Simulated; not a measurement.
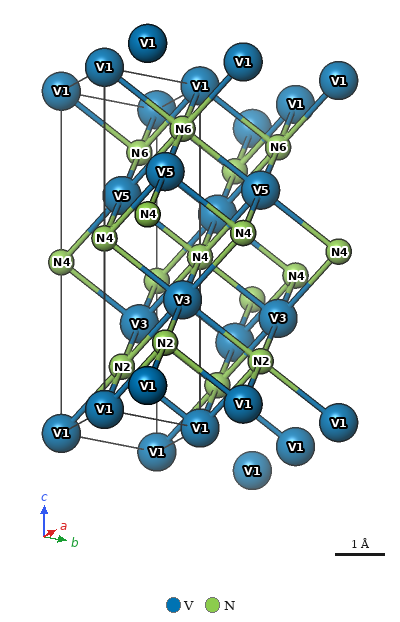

*The starting structure (ball-and-stick view of the cell of the calculation, repeated 2 × 2 × 1, seen at an oblique angle; atoms are numbered from 1 in the order of the input).*

# Geometry relaxation, with input and output: VN (part 1 of 2)

The run: geometry relaxation of VN (6 atoms in the cell). Method and program: DFT PBE, scalar-relativistic, plane waves, PAW, no spin polarisation.

The structure was built on a prototype by a generator; it need not be a known phase. Figures and captions count atoms from 1; the log counts them from 0 in places.

### What the program printed
```
Engine: dft, x86_64-unknown-linux-gnu
Pseudopotentials: kind: paw
Pseudopotential: V, paw, valence charge 13, recommended cutoff 420 eV (normal), V.paw
Pseudopotential: N, paw, valence charge 5, recommended cutoff 420 eV (normal), N.paw
Functional definition: PBE
  parameter kappa = 0.804
  parameter beta = 0.06672455060314922
  exchange = pbe_x(kappa = kappa, mu = beta*pi^2/3)
  correlation = pbe_c(beta = beta)
Crystal: 6 atoms, lattice volume = 52.757 Å³
Basis set: ecut = 420 eV, 1019 PW (Γ), exchange–correlation on 40×40×96 points (8 copies of the dense FFT grid, shifted against one another)
Bands: 33, of which v1, the nominal top of the filled ones, is band 27 counted from 1 (26 counted from 0)
Symmetry: 36 space group operations
Space group: Fm-3m (ITA 225), of the structure as read, at distance tolerance 3.8e-5 Å
k-points: 100 of 864
Non-local potential: V, projectors of the file, l = 0: 3, l = 1: 2, l = 2: 3, l = 3: 1
Non-local potential: N, projectors of the file, l = 0: 2, l = 1: 2, l = 2: 1
PAW form: soft (Blöchl's): semilocal exchange-correlation on the pseudo side does not see the compensation charge
PAW one-centre angular grid: V, 590 points (default); XC on 64 Gauss nodes
PAW one-centre angular grid: N, 110 points (default); XC on 64 Gauss nodes
Initial density: superposition of atomic densities (neutral atoms: chi_scale 0, normalization atom), corrected by the library's trained network
Initial wavefunctions: pseudopotential atomic-orbital guess
Functional: x = pbe(κ = 0.804, μ = 0.2195149727645171), c = pbe(β = 0.06672455060314922)
SCF iter   1: F=—  HF=-9895.068258 eV  |F-HF|=—  |Δ(HF+E_count)|=         —  Δρ=3.38e-3  dr2=1.22e-3  ethr=1.77e-3  ⟨swp⟩=5.3  Hψ=24278  notcnv=0
automatic band count: the SCF goes on with 39 bands, as 33 were too few: the levels above may hold too much charge
preconditioner: auto → Kerker (q_TF=auto, 2.739 Å⁻¹)  [metal: Δε(μ)=0.006 eV  Ē_g=8.831 eV  σ=0.100 eV  W_gap=0.03  n_scr=24 (ndim 8)  ℏωp=28.0 eV  f_vac=0.000  D(μ)=4.82/eV (n_scr^D=50)]
SCF iter   2: F=—  HF=-9895.069031 eV  |F-HF|=—  |Δ(HF+E_count)|=   7.73e-4  Δρ=1.89e-3  dr2=3.69e-4  ethr=2.26e-6  ⟨swp⟩=2.0  Hψ=5833  notcnv=0
SCF iter   3: F=—  HF=-9895.069531 eV  |F-HF|=—  |Δ(HF+E_count)|=   5.00e-4  Δρ=1.90e-4  dr2=7.64e-6  ethr=6.84e-7  ⟨swp⟩=2.5  Hψ=4834  notcnv=0
SCF iter   4: F=—  HF=-9895.069570 eV  |F-HF|=—  |Δ(HF+E_count)|=   3.89e-5  Δρ=6.14e-5  dr2=1.10e-6  ethr=1.42e-8  ⟨swp⟩=2.7  Hψ=5573  notcnv=0
iter 5 did not close the SCF: its close was put off for the readings that it lacked (scf_convergence_deferred on its scf_iter line)
SCF iter   5: F=-9895.069570 eV  HF=-9895.069570 eV  |F-HF|=1.01e-8  |Δ(HF+E_count)|=   4.37e-7  Δρ=1.22e-5  dr2=4.41e-8  ethr=2.04e-9  ⟨swp⟩=2.0  Hψ=5023  notcnv=0
SCF iter   6: F=-9895.069570 eV  HF=-9895.069570 eV  |F-HF|=1.02e-9  |Δ(HF+E_count)|=   1.48e-8  Δρ=2.86e-6  dr2=2.42e-9  ethr=8.17e-11  ⟨swp⟩=8.0  Hψ=20089  notcnv=0
SCF 1 converged in 6 iterations: F = -9895.069570 eV  dr2 = 2.42e-9
  greatest PAW one-centre occupation: 1.000 electrons in one spin orbital (limit 2), on the V atom at site 4 (counted from 0), in its partial waves of l = 0
relax step   1: F+E_penalty+E_count = -9895.06957045 eV  Δ(F+E_penalty+E_count) = +0.000e0 eV  max|allowed force component| = 7.427e-28 eV/Å  Δτ_max = 0.0000 Å  P = -2.571 GPa  Ω = 52.757 Å³  (6 SCF iters, dr2 threshold 1.00e-7 eV, accepted)
Crystal: 6 atoms, lattice volume = 52.461 Å³
Bands: 39, of which v1, the nominal top of the filled ones, is band 27 counted from 1 (26 counted from 0)
Initial density: handed on by an earlier stage of this run
Initial wavefunctions: those handed on with the density
iter 1 solved again at ethr=2.05e-6 eV; its pass at ethr=3.10e-3 eV (dr2=1.11e-3 eV) is discarded
SCF iter   1: F=—  HF=-9895.074511 eV  |F-HF|=—  |Δ(HF+E_count)|=         —  Δρ=1.44e-3  dr2=1.14e-3  ethr=2.05e-6  ⟨swp⟩=2.2  Hψ=14895  notcnv=0
preconditioner: auto → Kerker (q_TF=auto, 2.741 Å⁻¹)  [metal: Δε(μ)=0.012 eV  Ē_g=8.884 eV  σ=0.100 eV  W_gap=0.07  n_scr=24 (ndim 8)  ℏωp=28.1 eV  f_vac=0.000  D(μ)=4.62/eV (n_scr^D=50)]
SCF iter   2: F=—  HF=-9895.074364 eV  |F-HF|=—  |Δ(HF+E_count)|=   1.47e-4  Δρ=7.37e-4  dr2=3.28e-4  ethr=2.05e-6  ⟨swp⟩=1.0  Hψ=3900  notcnv=0
SCF iter   3: F=—  HF=-9895.074359 eV  |F-HF|=—  |Δ(HF+E_count)|=   5.56e-6  Δρ=9.17e-5  dr2=3.50e-6  ethr=6.08e-7  ⟨swp⟩=2.2  Hψ=5055  notcnv=0
iter 4 did not close the SCF: its close was put off for the readings that it lacked (scf_convergence_deferred on its scf_iter line)
SCF iter   4: F=-9895.074358 eV  HF=-9895.074358 eV  |F-HF|=4.75e-8  |Δ(HF+E_count)|=   4.62e-7  Δρ=2.84e-5  dr2=2.51e-7  ethr=6.48e-9  ⟨swp⟩=2.0  Hψ=4985  notcnv=0
iter 5 did not close the SCF: its close was put off for the readings that it lacked (scf_convergence_deferred on its scf_iter line)
SCF iter   5: F=-9895.074358 eV  HF=-9895.074358 eV  |F-HF|=1.05e-9  |Δ(HF+E_count)|=   1.97e-8  Δρ=5.40e-6  dr2=1.32e-8  ethr=4.65e-10  ⟨swp⟩=2.5  Hψ=5481  notcnv=0
SCF iter   6: F=-9895.074358 eV  HF=-9895.074358 eV  |F-HF|=1.86e-10  |Δ(HF+E_count)|=   1.29e-9  Δρ=1.08e-6  dr2=4.62e-10  ethr=2.44e-11  ⟨swp⟩=4.4  Hψ=18559  notcnv=0
SCF 2 converged in 6 iterations: F = -9895.074358 eV  dr2 = 4.62e-10
relax step   2: F+E_penalty+E_count = -9895.07435806 eV  Δ(F+E_penalty+E_count) = -4.788e-3 eV  max|allowed force component| = 7.412e-29 eV/Å  Δτ_max = 0.0000 Å  P = -0.825 GPa  Ω = 52.461 Å³  energy of the carried Pulay correction = +1.115e-3 eV  (6 SCF iters, dr2 threshold 6.00e-7 eV, accepted)
Crystal: 6 atoms, lattice volume = 52.322 Å³
iter 1 solved again at ethr=4.51e-7 eV; its pass at ethr=3.10e-3 eV (dr2=2.43e-4 eV) is discarded
SCF iter   1: F=—  HF=-9895.075221 eV  |F-HF|=—  |Δ(HF+E_count)|=         —  Δρ=6.59e-4  dr2=2.47e-4  ethr=4.51e-7  ⟨swp⟩=1.6  Hψ=13149  notcnv=0
preconditioner: auto → Kerker (q_TF=auto, 2.743 Å⁻¹)  [metal: Δε(μ)=0.011 eV  Ē_g=8.901 eV  σ=0.100 eV  W_gap=0.06  n_scr=24 (ndim 8)  ℏωp=28.1 eV  f_vac=0.000  D(μ)=4.60/eV (n_scr^D=50)]
SCF iter   2: F=—  HF=-9895.075247 eV  |F-HF|=—  |Δ(HF+E_count)|=   2.64e-5  Δρ=3.45e-4  dr2=7.28e-5  ethr=4.51e-7  ⟨swp⟩=1.0  Hψ=3900  notcnv=0
iter 3 did not close the SCF: its close was put off for the readings that it lacked (scf_convergence_deferred on its scf_iter line)
SCF iter   3: F=-9895.075235 eV  HF=-9895.075236 eV  |F-HF|=5.64e-8  |Δ(HF+E_count)|=   1.19e-5  Δρ=3.80e-5  dr2=3.26e-7  ethr=1.35e-7  ⟨swp⟩=2.3  Hψ=5179  notcnv=0
iter 4 did not close the SCF: its close was put off for the readings that it lacked (scf_convergence_deferred on its scf_iter line)
SCF iter   4: F=-9895.075236 eV  HF=-9895.075236 eV  |F-HF|=2.27e-8  |Δ(HF+E_count)|=   3.15e-8  Δρ=7.93e-6  dr2=2.98e-8  ethr=6.03e-10  ⟨swp⟩=2.4  Hψ=5772  notcnv=0
iter 5 did not close the SCF: its close was put off for the readings that it lacked (scf_convergence_deferred on its scf_iter line)
SCF iter   5: F=-9895.075236 eV  HF=-9895.075236 eV  |F-HF|=5.64e-11  |Δ(HF+E_count)|=   3.13e-9  Δρ=1.67e-6  dr2=1.10e-9  ethr=5.51e-11  ⟨swp⟩=3.0  Hψ=6495  notcnv=0
SCF iter   6: F=-9895.075236 eV  HF=-9895.075236 eV  |F-HF|=2.73e-11  |Δ(HF+E_count)|=  2.20e-10  Δρ=4.36e-7  dr2=7.06e-11  ethr=2.03e-12  ⟨swp⟩=4.2  Hψ=15637  notcnv=0
SCF 3 converged in 6 iterations: F = -9895.075236 eV  dr2 = 7.06e-11
relax step   3: F+E_penalty+E_count = -9895.07523555 eV  Δ(F+E_penalty+E_count) = -8.775e-4 eV  max|allowed force component| = 1.094e-27 eV/Å  Δτ_max = 0.0000 Å  P = +0.019 GPa  Ω = 52.322 Å³  energy of the carried Pulay correction = +1.641e-3 eV  (6 SCF iters, dr2 threshold 6.00e-7 eV, accepted)
Initial wavefunctions: pseudopotential atomic-orbital guess (no wavefunctions were taken with the density)
iter 1 solved again at ethr=3.16e-8 eV; its pass at ethr=3.10e-3 eV (dr2=1.71e-5 eV) is discarded
SCF iter   1: F=—  HF=-9895.073723 eV  |F-HF|=—  |Δ(HF+E_count)|=         —  Δρ=5.07e-5  dr2=2.04e-7  ethr=3.16e-8  ⟨swp⟩=3.0  Hψ=22386  notcnv=0
preconditioner: auto → Kerker (q_TF=auto, 2.743 Å⁻¹)  [metal: Δε(μ)=0.010 eV  Ē_g=8.897 eV  σ=0.100 eV  W_gap=0.06  n_scr=24 (ndim 8)  ℏωp=28.1 eV  f_vac=0.000  D(μ)=4.60/eV (n_scr^D=50)]
SCF iter   2: F=—  HF=-9895.073781 eV  |F-HF|=—  |Δ(HF+E_count)|=   5.87e-5  Δρ=2.68e-5  dr2=4.74e-8  ethr=3.78e-10  ⟨swp⟩=2.4  Hψ=5371  notcnv=0
SCF iter   3: F=—  HF=-9895.073782 eV  |F-HF|=—  |Δ(HF+E_count)|=   1.32e-7  Δρ=2.97e-6  dr2=1.81e-9  ethr=8.77e-11  ⟨swp⟩=2.0  Hψ=5380  notcnv=0
iter 4 did not close the SCF: its close was put off for the readings that it lacked (scf_convergence_deferred on its scf_iter line)
SCF iter   4: F=-9895.073782 eV  HF=-9895.073782 eV  |F-HF|=1.27e-11  |Δ(HF+E_count)|=   1.21e-9  Δρ=4.85e-7  dr2=3.24e-11  ethr=3.34e-12  ⟨swp⟩=2.2  Hψ=5266  notcnv=0
iter 5 did not close the SCF: its close was put off for the readings that it lacked (scf_convergence_deferred on its scf_iter line)
SCF iter   5: F=-9895.073782 eV  HF=-9895.073782 eV  |F-HF|=1.82e-12  |Δ(HF+E_count)|=  1.82e-12  Δρ=1.32e-7  dr2=3.96e-12  ethr=1.00e-12  ⟨swp⟩=1.0  Hψ=3900  notcnv=0
iter 6 did not close the SCF: its close was put off for the readings that it lacked (scf_convergence_deferred on its scf_iter line)
SCF iter   6: F=-9895.073782 eV  HF=-9895.073782 eV  |F-HF|=1.82e-12  |Δ(HF+E_count)|=  3.64e-12  Δρ=3.30e-8  dr2=4.05e-13  ethr=1.00e-12  ⟨swp⟩=1.0  Hψ=3900  notcnv=0
iter 7 did not close the SCF: its close was put off for the readings that it lacked (scf_convergence_deferred on its scf_iter line)
SCF iter   7: F=-9895.073782 eV  HF=-9895.073782 eV  |F-HF|=0.00e0  |Δ(HF+E_count)|=  1.82e-12  Δρ=9.27e-9  dr2=1.65e-14  ethr=1.00e-12  ⟨swp⟩=1.0  Hψ=3900  notcnv=0
SCF iter   8: F=-9895.073782 eV  HF=-9895.073782 eV  |F-HF|=1.82e-12  |Δ(HF+E_count)|=  5.46e-12  Δρ=1.87e-9  dr2=1.56e-15  ethr=1.00e-12  ⟨swp⟩=2.1  Hψ=10559  notcnv=0
SCF 4 converged in 8 iterations: F = -9895.073782 eV  dr2 = 1.56e-15
relax step   4: F+E_penalty+E_count = -9895.07378157 eV  Δ(F+E_penalty+E_count) = +1.454e-3 eV  max|allowed force component| = 8.894e-29 eV/Å  Δτ_max = 0.0000 Å  P = -0.024 GPa  Ω = 52.322 Å³  stress off target by 5.08e-2 GPa  SCF on the basis re-selected at this cell (its energy is not comparable with the rows above)  (8 SCF iters)
basis re-selected at this cell: Δ(F+E_penalty+E_count) = +1.454e-3 eV, ΔP = -0.042 GPa vs the last step (what re-selecting the basis moved, of the pressure what is left beyond the Pulay correction that the steps carried, after the strain that the cell walked since its last selection, with what the two solves' SCF thresholds leave and, on support functions, any second-order correction that the steps lacked; it is no measure of the basis error at this ecutwfc). This SCF's stress stands 5.08e-2 GPa from its target on what of the cell is left free (relax.cell.stress_tol is 5.00e-2 GPa) and its largest allowed force component is 8.89e-29 eV/Å (relax.f_tol is 5.00e-3 eV/Å): not within both, so this SCF does not close the relaxation
Crystal: 6 atoms, lattice volume = 52.318 Å³
iter 1 solved again at ethr=4.81e-10 eV; its pass at ethr=3.10e-3 eV (dr2=2.60e-7 eV) is discarded
SCF iter   1: F=—  HF=-9895.073740 eV  |F-HF|=—  |Δ(HF+E_count)|=         —  Δρ=2.45e-5  dr2=2.83e-7  ethr=4.81e-10  ⟨swp⟩=2.3  Hψ=15053  notcnv=0
preconditioner: auto → Kerker (q_TF=auto, 2.743 Å⁻¹)  [metal: Δε(μ)=0.010 eV  Ē_g=8.898 eV  σ=0.100 eV  W_gap=0.05  n_scr=24 (ndim 8)  ℏωp=28.1 eV  f_vac=0.000  D(μ)=4.59/eV (n_scr^D=50)]
SCF iter   2: F=—  HF=-9895.073797 eV  |F-HF|=—  |Δ(HF+E_count)|=   5.79e-5  Δρ=1.18e-5  dr2=7.87e-8  ethr=4.81e-10  ⟨swp⟩=1.5  Hψ=4599  notcnv=0
iter 3 did not close the SCF: its close was put off for the readings that it lacked (scf_convergence_deferred on its scf_iter line)
SCF iter   3: F=-9895.073797 eV  HF=-9895.073797 eV  |F-HF|=2.11e-9  |Δ(HF+E_count)|=   1.60e-8  Δρ=2.56e-6  dr2=4.00e-9  ethr=1.46e-10  ⟨swp⟩=1.5  Hψ=4638  notcnv=0
iter 4 did not close the SCF: its close was put off for the readings that it lacked (scf_convergence_deferred on its scf_iter line)
SCF iter   4: F=-9895.073797 eV  HF=-9895.073797 eV  |F-HF|=6.91e-11  |Δ(HF+E_count)|=  9.82e-10  Δρ=8.10e-7  dr2=2.65e-10  ethr=7.40e-12  ⟨swp⟩=1.9  Hψ=4945  notcnv=0
iter 5 did not close the SCF: its close was put off for the readings that it lacked (scf_convergence_deferred on its scf_iter line)
SCF iter   5: F=-9895.073797 eV  HF=-9895.073797 eV  |F-HF|=3.64e-12  |Δ(HF+E_count)|=  4.00e-11  Δρ=1.24e-7  dr2=5.15e-12  ethr=1.00e-12  ⟨swp⟩=1.0  Hψ=3904  notcnv=0
SCF iter   6: F=-9895.073797 eV  HF=-9895.073797 eV  |F-HF|=3.64e-12  |Δ(HF+E_count)|=  5.46e-12  Δρ=2.15e-8  dr2=1.40e-13  ethr=1.00e-12  ⟨swp⟩=4.0  Hψ=12774  notcnv=0
SCF 5 converged in 6 iterations: F = -9895.073797 eV  dr2 = 1.40e-13
relax step   5: F+E_penalty+E_count = -9895.07379742 eV  Δ(F+E_penalty+E_count) = -1.585e-5 eV  max|allowed force component| = 1.059e-27 eV/Å  Δτ_max = 0.0000 Å  P = -0.000 GPa  Ω = 52.318 Å³  energy of the carried Pulay correction = +1.489e-5 eV  (6 SCF iters, accepted)
iter 1 solved again at ethr=3.05e-8 eV; its pass at ethr=3.10e-3 eV (dr2=1.65e-5 eV) is discarded
SCF iter   1: F=—  HF=-9895.073714 eV  |F-HF|=—  |Δ(HF+E_count)|=         —  Δρ=1.74e-6  dr2=4.18e-10  ethr=3.05e-8  ⟨swp⟩=3.0  Hψ=22410  notcnv=0
eigensolver tolerance schedule: the retry pair's looser diagonalisation over-reported the residual by 39375.64 of it (diagonalisation noise at 0.63 of the residual, at the tolerance the schedule requests for it); recorded, not acted on — ethr = c·dr2/N_el stays at c = 1.0e-1
preconditioner: auto → Kerker (q_TF=auto, 2.743 Å⁻¹)  [metal: Δε(μ)=0.009 eV  Ē_g=8.898 eV  σ=0.100 eV  W_gap=0.05  n_scr=24 (ndim 8)  ℏωp=28.1 eV  f_vac=0.000  D(μ)=4.59/eV (n_scr^D=50)]
SCF iter   2: F=—  HF=-9895.073771 eV  |F-HF|=—  |Δ(HF+E_count)|=   5.74e-5  Δρ=9.85e-7  dr2=1.13e-10  ethr=1.00e-12  ⟨swp⟩=3.0  Hψ=7916  notcnv=0
iter 3 did not close the SCF: its close was put off for the readings that it lacked (scf_convergence_deferred on its scf_iter line)
SCF iter   3: F=-9895.073771 eV  HF=-9895.073771 eV  |F-HF|=3.64e-11  |Δ(HF+E_count)|=  4.00e-11  Δρ=6.38e-7  dr2=4.63e-11  ethr=1.00e-12  ⟨swp⟩=1.0  Hψ=3900  notcnv=0
iter 4 did not close the SCF: its close was put off for the readings that it lacked (scf_convergence_deferred on its scf_iter line)
SCF iter   4: F=-9895.073771 eV  HF=-9895.073771 eV  |F-HF|=0.00e0  |Δ(HF+E_count)|=  4.37e-11  Δρ=6.80e-8  dr2=1.15e-12  ethr=1.00e-12  ⟨swp⟩=1.0  Hψ=3900  notcnv=0
iter 5 did not close the SCF: its close was put off for the readings that it lacked (scf_convergence_deferred on its scf_iter line)
SCF iter   5: F=-9895.073771 eV  HF=-9895.073771 eV  |F-HF|=0.00e0  |Δ(HF+E_count)|=  1.82e-12  Δρ=2.31e-8  dr2=1.49e-13  ethr=1.00e-12  ⟨swp⟩=1.0  Hψ=3900  notcnv=0
iter 6 did not close the SCF: its close was put off for the readings that it lacked (scf_convergence_deferred on its scf_iter line)
SCF iter   6: F=-9895.073771 eV  HF=-9895.073771 eV  |F-HF|=0.00e0  |Δ(HF+E_count)|=  1.82e-12  Δρ=1.10e-8  dr2=2.73e-14  ethr=1.00e-12  ⟨swp⟩=1.0  Hψ=3900  notcnv=0
SCF iter   7: F=-9895.073771 eV  HF=-9895.073771 eV  |F-HF|=3.64e-12  |Δ(HF+E_count)|=  1.82e-12  Δρ=3.54e-9  dr2=2.72e-15  ethr=1.00e-12  ⟨swp⟩=2.0  Hψ=9469  notcnv=0
SCF 6 converged in 7 iterations: F = -9895.073771 eV  dr2 = 2.72e-15
relax step   6: F+E_penalty+E_count = -9895.07377141 eV  Δ(F+E_penalty+E_count) = +2.600e-5 eV  max|allowed force component| = 2.973e-28 eV/Å  Δτ_max = 0.0000 Å  P = -0.000 GPa  Ω = 52.318 Å³  stress off target by 5.10e-4 GPa  SCF on the basis re-selected at this cell (its energy is not comparable with the rows above)  (7 SCF iters)
```

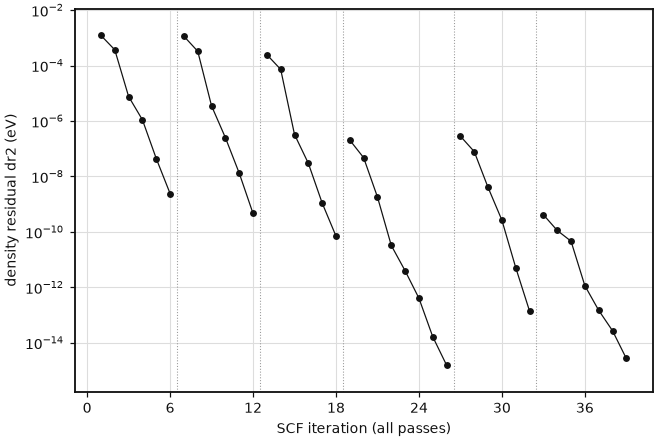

*Convergence of the self-consistent field: density residual dr2 against the SCF iteration. The dotted lines part the SCF passes of the relaxation: geometry steps, rejected trials and re-solves on a re-selected basis.*

The 6 passes take 6 to 8 iterations each, 39 in all.

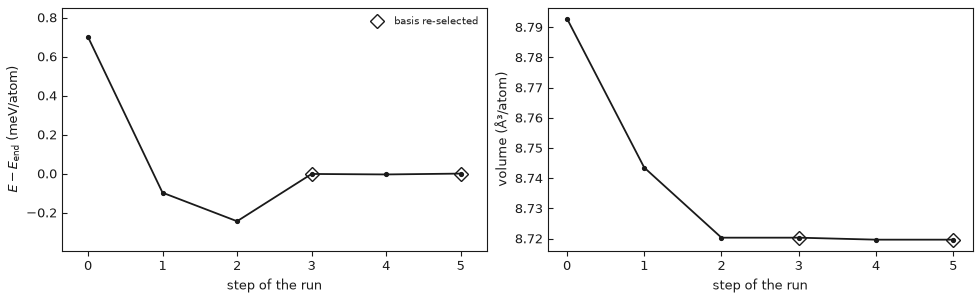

*Progress of the relaxation, step by step (the first geometry is step 0 here and step 1 in the log).*

Time and hardware: the PBE cell relaxation behind this (6 atoms in its input) took 63 s (wall time) on 2 threads of Intel Xeon at 2.5 GHz (Skylake/Cascade Lake), with a peak memory of 0.5 GiB. The command was `dft run input.yaml --threads 2 --pin off --max-ram 5120MiB --backend cpu --events-out ev --progress --plain --runs-dir out`. The host was shared, so the time is rough. The program was a development build.
